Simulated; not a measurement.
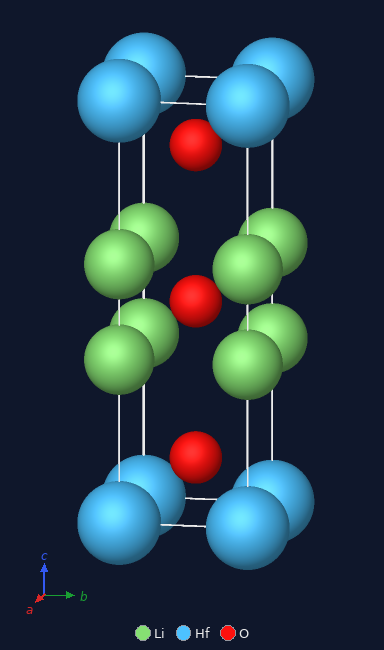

The structure above is drawn in spheres-only style and viewed slightly off an axis. The edges of the simulation cell are marked.

The run was set up as follows:
```yaml
crystal:
  lattice:
    - [2.7294139744, 0.0, 0.0]
    - [0.0, 2.7294139744, 0.0]
    - [0.0, 0.0, 9.0002953445]
  atoms:
    - { symbol: Li, position: [0.0, 0.0, 0.3869137102] }
    - { symbol: Li, position: [0.0, 0.0, 0.6130862898] }
    - { symbol: Hf, position: [0.0, 0.0, 0.0] }
    - { symbol: O, position: [0.5, 0.5, 0.1299981576] }
    - { symbol: O, position: [0.5, 0.5, 0.5] }
    - { symbol: O, position: [0.5, 0.5, 0.8700018424] }
basis:
  ecutwfc: 420
kpoints:
  mp_grid: { grid: [14, 14, 4] }
  band_path:
    path:
      - [[0.0, 0.0, 0.0], [0.0, 0.5, 0.0], [0.5, 0.5, 0.0], [0.0, 0.0, 0.0], [0.0, 0.0, 0.5], [0.0, 0.5, 0.5], [0.5, 0.5, 0.5], [0.0, 0.0, 0.5]]
      - [[0.0, 0.5, 0.0], [0.0, 0.5, 0.5]]
      - [[0.5, 0.5, 0.0], [0.5, 0.5, 0.5]]
    npoints: 14
hamiltonian:
  xc: pbe
scf:
  occupations: { method: gaussian, width: 0.1 }
  n_extra_bands: 15
output:
  forces: true
  stress: true
  eigenvalues: true
  populations: true
  dos: { projected: true, de: 0.02, nscf_kmesh: { grid: [17, 17, 5] } }
  bader: true
  write_density: true
  write_potential: true
  elf: true
  volumetric_format: npy
```
Run as:
```sh
dft run input.yaml --threads 1 --pin off --max-ram 2560MiB --backend cpu --events-out ev --progress --plain --runs-dir out
```

Calculation details: unnamed code, DFT PBE, scalar-relativistic, plane waves, PAW; 420 eV cutoff, a 14×14×4 sampling of the Brillouin zone, Gaussian smearing of 0.1 eV, no spin polarisation.

Question: List the Bader charges.

Answer: Li +0.89 e; Hf +2.24 e; O -1.39 to -1.32 e.

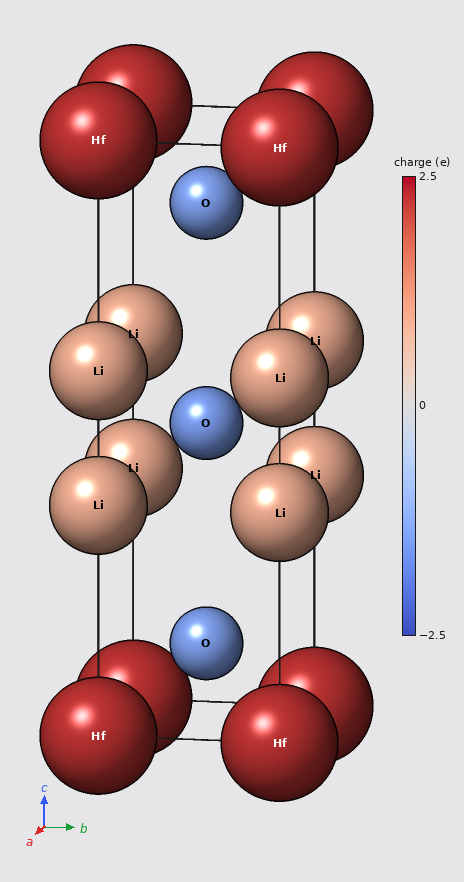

The atoms coloured by those charges.

The model was built from a structure type filled with these elements by a generator (whether the compound takes this form wasn't checked). Earlier steps of the study may have refined or changed the cell and positions. The program was used for an electronic-structure calculation on it.

The PBE single point behind this (6 atoms in its input) took 53 s on one thread of Intel Xeon Platinum 8488C (Sapphire Rapids), with a peak memory of 0.59 GiB. The host was shared, so the time is rough. The program was a development build.
